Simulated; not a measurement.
## Ta: geometry relaxation (part 1 of 2)

The run: geometry relaxation of Ta (P6/mmm, 3 atoms in the cell). Method and program: DFT, PBE, PAW with the program's default frozen-core files, scalar-relativistic, no spin polarisation.

Its volume is 0.68 times that of the source entry. It belongs to a series of runs on one base structure; here: shape and atoms relaxed at 0.68 of the volume.

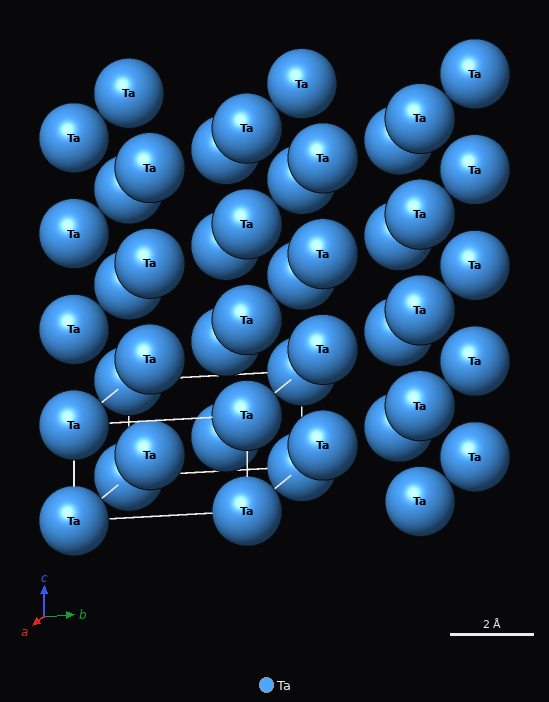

Figure 1. The input geometry (spheres-only view of the cell of the calculation, repeated 1 × 2 × 4, seen slightly off an axis).

### Key numbers

| quantity | value |
| --- | --- |
| outcome | converged |
| space group (tolerance 0.01 Å) | P6/mmm (191) |
| electrons treated | 39 |
| free energy | −29790.0682 eV |
| Fermi energy | 27.804 eV |
| pressure | 147.70 GPa |
| final volume | 38.03 Å³ |
| largest force (length of the vector) at the end | under 0.001 eV/Å |
| final cell | a = 4.255 Å, b = 4.255 Å, c = 2.426 Å, α = 90.00°, β = 90.00°, γ = 120.00° |
| hardware | 1 thread of Arm Neoverse V2, 24 GiB of memory available, shared host |
| wall time | 15 s |
| peak memory | 0.35 GiB |

### Remarks

Spin–orbit coupling is left out, which matters for Ta. The cell is under a pressure of 148 GPa at this level, so it is not at its volume of zero pressure.

### Input file
```yaml
crystal:
  lattice:
    - [4.2767151709, 0.0, 0.0]
    - [-2.1383575854, 3.7037439827, 0.0]
    - [0.0, 0.0, 2.4010026998]
  atoms:
    - { symbol: Ta, position: [0.0, 0.0, 0.0] }
    - { symbol: Ta, position: [0.3333333333, 0.6666666667, 0.5] }
    - { symbol: Ta, position: [0.6666666667, 0.3333333333, 0.5] }
kpoints:
  mp_grid: { grid: [9, 9, 12] }
scf:
  occupations: { method: fermi_dirac, width: 0.05 }
hamiltonian:
  xc: pbe
  pseudopotentials: { kind: paw }
output:
  forces: true
  stress: true
  write_density: true
  write_potential: true
  elf: true
  volumetric_format: npy
relax:
  f_tol: 0.005
  max_steps: 30
  cell: { stress_tol: 0.23, fix: [volume] }
```

Command:
```bash
dft run input.yaml --threads 1 --pin off --max-ram 3072MiB --backend cpu --events-out ev --progress --plain --runs-dir out
```

### Log
```
Engine: dft, aarch64-unknown-linux-gnu
Pseudopotentials: kind: paw
Pseudopotential: Ta, paw, valence charge 13, recommended cutoff 420 eV (normal), Ta.paw
Functional definition: PBE
  parameter kappa = 0.804
  parameter beta = 0.06672455060314922
  exchange = pbe_x(kappa = kappa, mu = beta*pi^2/3)
  correlation = pbe_c(beta = beta)
Crystal: 3 atoms, lattice volume = 38.032 Å³
Basis set: ecut = 420 eV, 723 PW (Γ), exchange–correlation on 60×60×36 points (8 copies of the dense FFT grid, shifted against one another)
Bands: 24, of which v1, the nominal top of the filled ones, is band 20 counted from 1 (19 counted from 0)
Symmetry: 24 space group operations
Space group: P6/mmm (ITA 191), of the structure as read, at distance tolerance 3.4e-5 Å
k-points: 84 of 972
Non-local potential: Ta, projectors of the file, l = 0: 3, l = 1: 2, l = 2: 2, l = 3: 1
PAW form: soft (Blöchl's): semilocal exchange-correlation on the pseudo side does not see the compensation charge
PAW one-centre angular grid: Ta, 590 points (default); XC on 64 Gauss nodes
Initial density: superposition of atomic densities (neutral atoms: chi_scale 0, normalization atom), corrected by the library's trained network
Initial wavefunctions: pseudopotential atomic-orbital guess
Functional: x = pbe(κ = 0.804, μ = 0.2195149727645171), c = pbe(β = 0.06672455060314922)
SCF iter   1: F=—  HF=-29790.099276 eV  |F-HF|=—  |Δ(HF+E_count)|=         —  Δρ=2.23e-2  dr2=1.68e-1  ethr=1.77e-3  ⟨swp⟩=5.9  Hψ=8999  notcnv=0
preconditioner: auto → none  [metal: Δε(μ)=0.019 eV  Ē_g=5.792 eV  σ=0.050 eV  W_gap=0.10  n_scr=8 (ndim 8)  ℏωp=23.3 eV  f_vac=0.000  D(μ)=1.94/eV (n_scr^D=14)  sad-step TF]
SCF iter   2: F=—  HF=-29790.068056 eV  |F-HF|=—  |Δ(HF+E_count)|=   3.12e-2  Δρ=1.30e-2  dr2=6.35e-2  ethr=4.30e-4  ⟨swp⟩=1.3  Hψ=2732  notcnv=0
SCF iter   3: F=—  HF=-29790.051994 eV  |F-HF|=—  |Δ(HF+E_count)|=   1.61e-2  Δρ=1.10e-3  dr2=3.01e-4  ethr=1.63e-4  ⟨swp⟩=2.2  Hψ=2978  notcnv=0  defer=1
SCF iter   4: F=—  HF=-29790.051948 eV  |F-HF|=—  |Δ(HF+E_count)|=   4.58e-5  Δρ=2.24e-4  dr2=1.53e-5  ethr=7.73e-7  ⟨swp⟩=2.3  Hψ=3514  notcnv=0  defer=1
SCF iter   5: F=—  HF=-29790.051945 eV  |F-HF|=—  |Δ(HF+E_count)|=   3.01e-6  Δρ=3.94e-5  dr2=1.13e-6  ethr=3.92e-8  ⟨swp⟩=2.0  Hψ=2622  notcnv=0  defer=1
SCF iter   6: F=-29790.051945 eV  HF=-29790.051945 eV  |F-HF|=1.24e-8  |Δ(HF+E_count)|=   2.37e-7  Δρ=6.42e-6  dr2=1.63e-8  ethr=2.56e-10  ⟨swp⟩=8.8  Hψ=12379  notcnv=0
SCF 1 converged in 6 iterations: F = -29790.051945 eV  dr2 = 1.63e-8
  greatest PAW one-centre occupation: 1.000 electrons in one spin orbital (limit 2), on the Ta atom at site 2 (counted from 0), in its partial waves of l = 0
relax step   1: F+E_penalty+E_count = -29790.05194468 eV  Δ(F+E_penalty+E_count) = +0.000e0 eV  max|allowed force component| = 1.850e-16 eV/Å  Δτ_max = 0.0000 Å  P = +148.168 GPa  Ω = 38.032 Å³  fix = [volume]  reactions: volume +148.168 GPa  (6 SCF iters, dr2 threshold 1.00e-7 eV, accepted)
Basis set: ecut = 420 eV, 735 PW (Γ), exchange–correlation on 60×60×36 points (8 copies of the dense FFT grid, shifted against one another)
Initial density: handed on by an earlier stage of this run
Initial wavefunctions: those handed on with the density
iter 1 solved again at ethr=1.39e-5 eV; its pass at ethr=3.10e-3 eV (dr2=5.43e-3 eV) is discarded
SCF iter   1: F=—  HF=-29790.067078 eV  |F-HF|=—  |Δ(HF+E_count)|=         —  Δρ=3.67e-3  dr2=5.19e-3  ethr=1.39e-5  ⟨swp⟩=1.7  Hψ=11714  notcnv=0
preconditioner: auto → none  [metal: Δε(μ)=0.015 eV  Ē_g=5.766 eV  σ=0.050 eV  W_gap=0.07  n_scr=8 (ndim 8)  ℏωp=23.3 eV  f_vac=0.000  D(μ)=1.75/eV (n_scr^D=8)]
SCF iter   2: F=—  HF=-29790.065198 eV  |F-HF|=—  |Δ(HF+E_count)|=   1.88e-3  Δρ=1.08e-3  dr2=2.79e-4  ethr=1.33e-5  ⟨swp⟩=2.5  Hψ=3043  notcnv=0
SCF iter   3: F=—  HF=-29790.065113 eV  |F-HF|=—  |Δ(HF+E_count)|=   8.47e-5  Δρ=2.41e-4  dr2=5.41e-6  ethr=7.16e-7  ⟨swp⟩=2.4  Hψ=2943  notcnv=0
iter 4 did not close the SCF: its close was put off for the readings that it lacked (scf_convergence_deferred on its scf_iter line)
SCF iter   4: F=-29790.065114 eV  HF=-29790.065114 eV  |F-HF|=7.75e-8  |Δ(HF+E_count)|=   1.15e-6  Δρ=4.81e-5  dr2=2.15e-7  ethr=1.39e-8  ⟨swp⟩=1.8  Hψ=2625  notcnv=0
iter 5 did not close the SCF: its close was put off for the readings that it lacked (scf_convergence_deferred on its scf_iter line)
SCF iter   5: F=-29790.065114 eV  HF=-29790.065114 eV  |F-HF|=1.35e-10  |Δ(HF+E_count)|=   9.19e-8  Δρ=3.42e-6  dr2=1.80e-9  ethr=5.50e-10  ⟨swp⟩=2.1  Hψ=2662  notcnv=0
SCF iter   6: F=-29790.065114 eV  HF=-29790.065114 eV  |F-HF|=5.09e-11  |Δ(HF+E_count)|=  3.24e-10  Δρ=6.31e-7  dr2=8.80e-11  ethr=4.60e-12  ⟨swp⟩=5.0  Hψ=11080  notcnv=0
SCF 2 converged in 6 iterations: F = -29790.065114 eV  dr2 = 8.80e-11
relax step   2: F+E_penalty+E_count = -29790.06511448 eV  Δ(F+E_penalty+E_count) = -1.317e-2 eV  max|allowed force component| = 3.207e-16 eV/Å  Δτ_max = 0.0000 Å  P = +147.557 GPa  Ω = 38.032 Å³  energy of the carried Pulay correction = -2.091e-6 eV  fix = [volume]  reactions: volume +147.557 GPa  (6 SCF iters, dr2 threshold 3.00e-7 eV, accepted)
iter 1 solved again at ethr=7.32e-7 eV; its pass at ethr=3.10e-3 eV (dr2=2.86e-4 eV) is discarded
SCF iter   1: F=—  HF=-29790.068362 eV  |F-HF|=—  |Δ(HF+E_count)|=         —  Δρ=1.08e-3  dr2=4.44e-4  ethr=7.32e-7  ⟨swp⟩=2.7  Hψ=11272  notcnv=0
preconditioner: auto → none  [metal: Δε(μ)=0.032 eV  Ē_g=5.780 eV  σ=0.050 eV  W_gap=0.16  n_scr=8 (ndim 8)  ℏωp=23.3 eV  f_vac=0.000  D(μ)=1.78/eV (n_scr^D=8)]
SCF iter   2: F=—  HF=-29790.068202 eV  |F-HF|=—  |Δ(HF+E_count)|=   1.60e-4  Δρ=3.10e-4  dr2=2.25e-5  ethr=7.32e-7  ⟨swp⟩=2.5  Hψ=3287  notcnv=0
SCF iter   3: F=—  HF=-29790.068195 eV  |F-HF|=—  |Δ(HF+E_count)|=   6.99e-6  Δρ=7.21e-5  dr2=5.11e-7  ethr=5.76e-8  ⟨swp⟩=2.4  Hψ=2911  notcnv=0
iter 4 did not close the SCF: its close was put off for the readings that it lacked (scf_convergence_deferred on its scf_iter line)
SCF iter   4: F=-29790.068195 eV  HF=-29790.068195 eV  |F-HF|=5.23e-9  |Δ(HF+E_count)|=   6.93e-8  Δρ=1.28e-5  dr2=1.56e-8  ethr=1.31e-9  ⟨swp⟩=1.8  Hψ=2588  notcnv=0
iter 5 did not close the SCF: its close was put off for the readings that it lacked (scf_convergence_deferred on its scf_iter line)
SCF iter   5: F=-29790.068195 eV  HF=-29790.068195 eV  |F-HF|=3.64e-12  |Δ(HF+E_count)|=   5.93e-9  Δρ=9.39e-7  dr2=1.32e-10  ethr=3.99e-11  ⟨swp⟩=2.0  Hψ=2570  notcnv=0
SCF iter   6: F=-29790.068195 eV  HF=-29790.068195 eV  |F-HF|=7.28e-12  |Δ(HF+E_count)|=  2.55e-11  Δρ=1.64e-7  dr2=7.07e-12  ethr=1.00e-12  ⟨swp⟩=4.4  Hψ=9961  notcnv=0
SCF 3 converged in 6 iterations: F = -29790.068195 eV  dr2 = 7.07e-12
relax step   3: F+E_penalty+E_count = -29790.06819510 eV  Δ(F+E_penalty+E_count) = -3.081e-3 eV  max|allowed force component| = 2.159e-16 eV/Å  Δτ_max = 0.0000 Å  P = +147.701 GPa  Ω = 38.032 Å³  energy of the carried Pulay correction = -1.471e-6 eV  fix = [volume]  reactions: volume +147.701 GPa  (6 SCF iters, dr2 threshold 3.00e-7 eV, accepted)
Initial wavefunctions: pseudopotential atomic-orbital guess (no wavefunctions were taken with the density)
iter 1 solved again at ethr=1.39e-8 eV; its pass at ethr=3.10e-3 eV (dr2=5.43e-6 eV) is discarded
SCF iter   1: F=—  HF=-29790.068181 eV  |F-HF|=—  |Δ(HF+E_count)|=         —  Δρ=2.41e-4  dr2=5.02e-7  ethr=1.39e-8  ⟨swp⟩=3.6  Hψ=15099  notcnv=0
preconditioner: auto → none  [metal: Δε(μ)=0.022 eV  Ē_g=5.780 eV  σ=0.050 eV  W_gap=0.11  n_scr=8 (ndim 8)  ℏωp=23.3 eV  f_vac=0.000  D(μ)=1.77/eV (n_scr^D=8)]
SCF iter   2: F=—  HF=-29790.068199 eV  |F-HF|=—  |Δ(HF+E_count)|=   1.77e-5  Δρ=1.21e-4  dr2=1.25e-7  ethr=1.29e-9  ⟨swp⟩=1.1  Hψ=2028  notcnv=0
iter 3 did not close the SCF: its close was put off for the readings that it lacked (scf_convergence_deferred on its scf_iter line)
SCF iter   3: F=-29790.068205 eV  HF=-29790.068205 eV  |F-HF|=4.00e-11  |Δ(HF+E_count)|=   5.78e-6  Δρ=1.26e-6  dr2=3.31e-10  ethr=3.20e-10  ⟨swp⟩=1.6  Hψ=2256  notcnv=0
iter 4 did not close the SCF: its close was put off for the readings that it lacked (scf_convergence_deferred on its scf_iter line)
SCF iter   4: F=-29790.068205 eV  HF=-29790.068205 eV  |F-HF|=1.46e-11  |Δ(HF+E_count)|=  8.73e-11  Δρ=4.29e-7  dr2=1.51e-11  ethr=1.00e-12  ⟨swp⟩=2.0  Hψ=3380  notcnv=0
iter 5 did not close the SCF: its close was put off for the readings that it lacked (scf_convergence_deferred on its scf_iter line)
SCF iter   5: F=-29790.068205 eV  HF=-29790.068205 eV  |F-HF|=7.28e-12  |Δ(HF+E_count)|=  2.18e-11  Δρ=4.69e-8  dr2=4.62e-13  ethr=1.00e-12  ⟨swp⟩=1.0  Hψ=2016  notcnv=0
iter 6 did not close the SCF: its close was put off for the readings that it lacked (scf_convergence_deferred on its scf_iter line)
SCF iter   6: F=-29790.068205 eV  HF=-29790.068205 eV  |F-HF|=3.64e-12  |Δ(HF+E_count)|=    0.00e0  Δρ=8.47e-9  dr2=1.64e-14  ethr=1.00e-12  ⟨swp⟩=1.0  Hψ=2016  notcnv=0
SCF iter   7: F=-29790.068205 eV  HF=-29790.068205 eV  |F-HF|=3.64e-12  |Δ(HF+E_count)|=    0.00e0  Δρ=2.16e-9  dr2=1.19e-15  ethr=1.00e-12  ⟨swp⟩=3.0  Hψ=6626  notcnv=0
SCF 4 converged in 7 iterations: F = -29790.068205 eV  dr2 = 1.19e-15
relax step   4: F+E_penalty+E_count = -29790.06820489 eV  Δ(F+E_penalty+E_count) = -9.789e-6 eV  max|allowed force component| = 2.220e-16 eV/Å  Δτ_max = 0.0000 Å  P = +147.703 GPa  Ω = 38.032 Å³  fix = [volume]  reactions: volume +147.703 GPa  stress off target by 1.36e-1 GPa on what of the cell is left free  SCF on the basis re-selected at this cell (its energy is not comparable with the rows above)  (7 SCF iters)
```

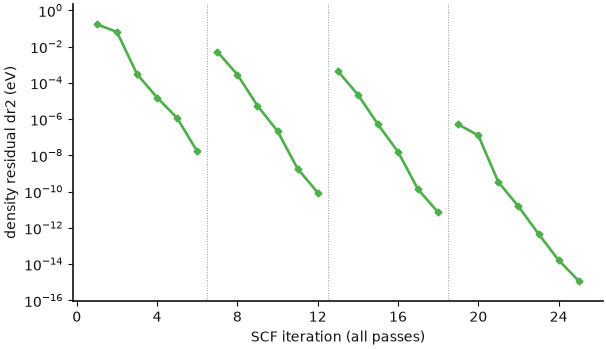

Figure 2. Convergence of the self-consistent field: density residual dr2 against the SCF iteration. The dotted lines part the SCF passes of the relaxation: geometry steps, rejected trials and re-solves on a re-selected basis. The passes take 6, 6, 6 and 7 iterations.

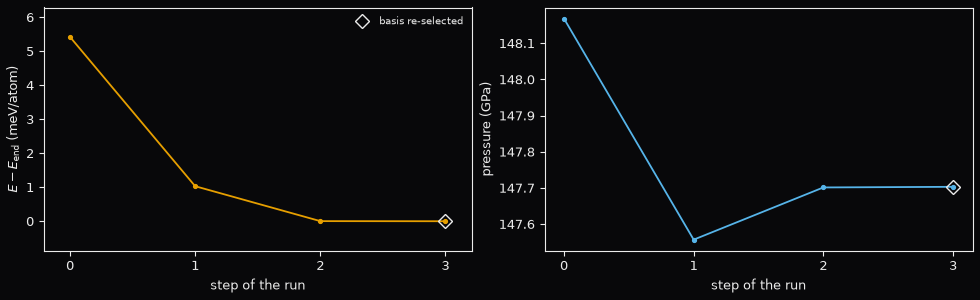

Figure 3. Progress of the relaxation, step by step (the first geometry is step 0 here and step 1 in the log).
